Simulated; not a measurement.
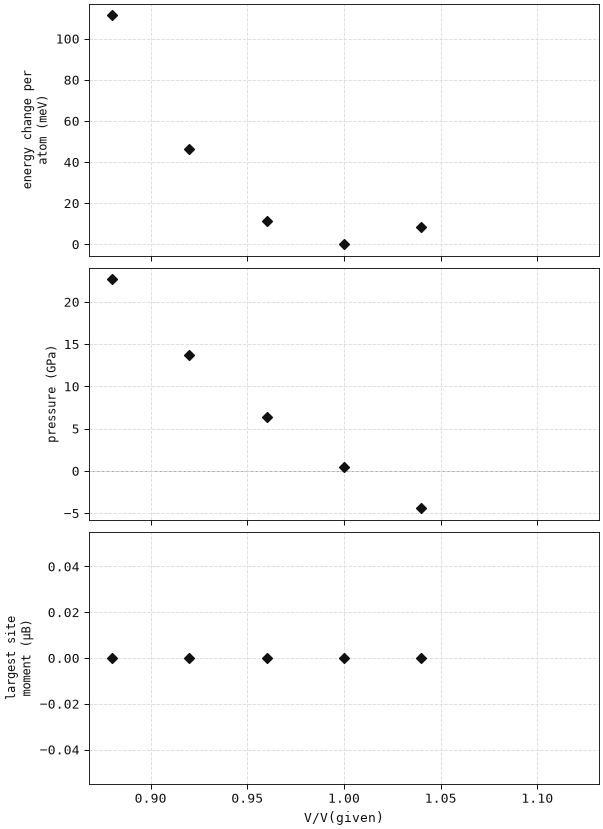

The figure shows the energy change per atom, pressure and largest site moment against V/V(given) for V, space group Pm-3m (No. 221).

Starting cell:
```yaml
crystal:
  lattice:
    - [2.44430, 0.00000, 0.00000]
    - [0.00000, 2.44430, 0.00000]
    - [0.00000, 0.00000, 2.44430]
  atoms:
    - { symbol: V, position: [0.00000, 0.00000, 0.00000] }
```

How it was computed, with an electronic-structure code: plane-wave DFT, scalar-relativistic PAW made under PBE with cores redone for the functional, no dispersion; the given relaxed cell is scaled uniformly, energy at zero smearing counts from the unscaled cell, pressure at the given Fermi-Dirac smearing is positive in compression. Level: PBE, spin-polarised.

- wave cutoff: 420 eV
- smearing width: 0.05 eV
- k mesh: 14×14×14

V(given) is 14.60 Å³/atom.

The points at V/V(given) 1.08 and 1.12 are left out of the plot. What values does the calculation give there?

```csv
V/V(given),energy change per atom (meV),pressure (GPa),largest site moment (μB)
1.08,33,-8.49,0.00
1.12,70,-11.82,0.11
```

Caveats: search for a lower magnetic state is off.

Time and hardware: 7 timed runs behind this (PBE equation of state) needed 3 to 4.8 s of wall time each (median 3.5 s), on 2 threads of Arm Neoverse V1. Launch command: `dft run input.yaml --threads 2 --pin off --max-ram 6144MiB --backend cpu --events-out ev --progress --plain --runs-dir out`. The hosts were shared with other jobs. The program was a development build.
